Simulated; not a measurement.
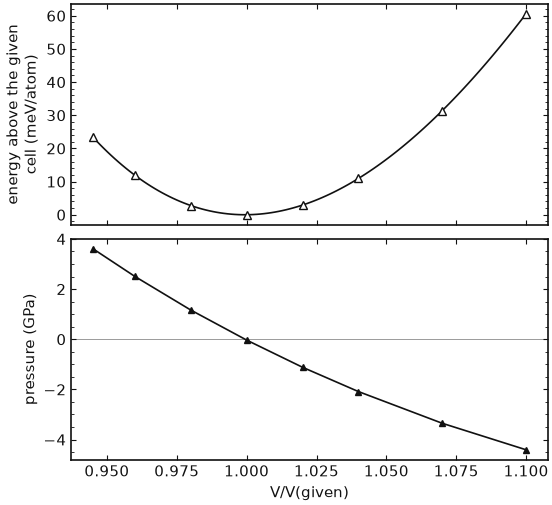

Plotted: energy above the given cell and pressure against V/V(given) for ThSb, space group P6_3/mmc (No. 194) (cell built by us, not taken from a database).

Cell as given: a = 5.429 Å, b = 5.429 Å, c = 6.278 Å, α = 90.00°, β = 90.00°, γ = 120.00°; 4 atoms.

Computed with an electronic-structure code: plane-wave density functional theory, PAW datasets, Gaussian smearing 0.05 eV: equation of state, the given cell scaled in volume with shape and atoms relaxed at each volume; third-order Birch-Murnaghan fit. Level: PBE, no spin polarisation.

- PAW set: soft_2
- wave cutoff: 420 eV
- k mesh: 8×8×6

V(given) is 40.06 Å³/atom.

Give the values behind the plot as a table.

```tsv
V/V(given)	energy above the given cell (meV/atom)	pressure (GPa)
0.945	23.39	3.610
0.960	11.94	2.506
0.980	2.79	1.166
1.000	0.00	-0.033
1.020	2.92	-1.117
1.040	10.94	-2.086
1.070	31.42	-3.351
1.100	60.62	-4.408
```

Wall-clock times with 4 atoms in the input, where recorded: PBE fixed-volume relaxation (7 runs), 19 to 24 s each; PBE single point, 38 s. They ran on 2 threads of Arm Neoverse V2. The times give a sense of scale, and aren't a controlled comparison. The hosts were shared, and the program was a development build.
